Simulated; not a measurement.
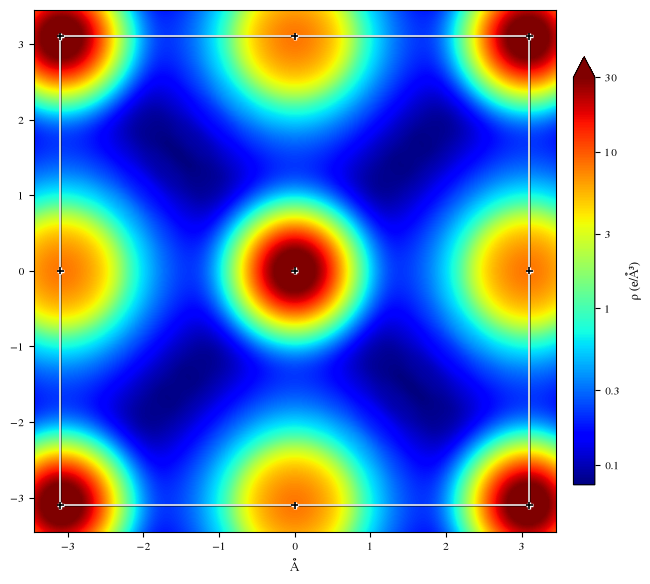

The valence charge density (pseudo) on a plane through atoms (crosses mark nuclei in the plane).

All numbers below come from DFT, r2SCAN, plane waves, PAW.

Candidates:
A. NaSbSe2, a = 4.12 Å, b = 4.12 Å, c = 21.06 Å, α = 90.00°, β = 90.00°, γ = 120.00°. Space group R-3m; started from the I-III-VI2 or I-V-VI2 ordering on rocksalt lattice prototype, which need not be the ambient phase.
B. LuBi, a = 6.20 Å, b = 6.20 Å, c = 6.20 Å, α = 90.00°, β = 90.00°, γ = 90.00°. Space group Fm-3m; started from the rocksalt prototype, which need not be the ambient phase.
C. GaAs, a = 4.24 Å, b = 4.24 Å, c = 5.67 Å, α = 90.00°, β = 90.00°, γ = 90.00°. Space group I-4m2; started from the zincblende prototype, which need not be the ambient phase; changed on purpose from its base cell (biaxial xy strain +5.8%); computed pressure about −6 GPa in this cell.

> Which system is this?

Candidate B: LuBi on the (010) plane of the conventional cell, which holds Lu and Bi. Lu–Bi (3.10 Å): ρ at the midpoint is about 0.24 e/Å³.

Timing: 3 timed runs behind this (r2SCAN single point; inputs of 2 to 4 atoms) needed 7.8 to 12 s of wall time each, on 2 to 4 threads of Arm Neoverse N1 (where recorded). Some hosts were shared, and the program was a development build.
